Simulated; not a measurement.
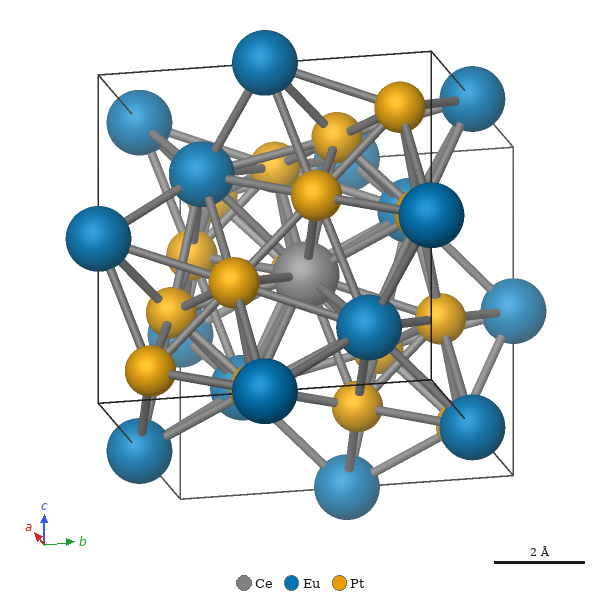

This ball-and-stick model is shown from a general direction. The frame is the supercell; atoms at its boundary are shown with their periodic copies. The host is EuPt$_{2}$, in a cell of 24 sites, and the cell is neutral.

**How does this supercell depart from the perfect host?**

Cerium on an europium site (a substitutional impurity). It is bonded to twelve Pt and four Eu (about 3.2 Å to Pt, 3.3 Å to Eu).

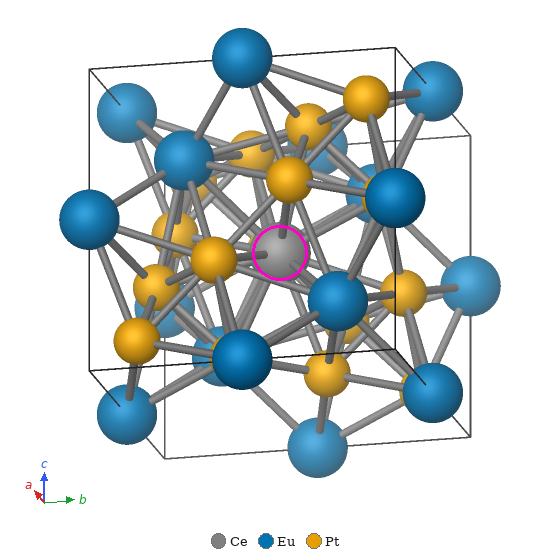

The same cell with a ring at the defect's site.

The atoms were relaxed in the host's cell with the program, DFT PBEsol, scalar-relativistic, plane waves, PAW.

Timing: the PBEsol relaxation behind this needed 5.1 min of wall time on 8 threads of Intel Xeon 6975P-C (Granite Rapids). Shared machine; development build.
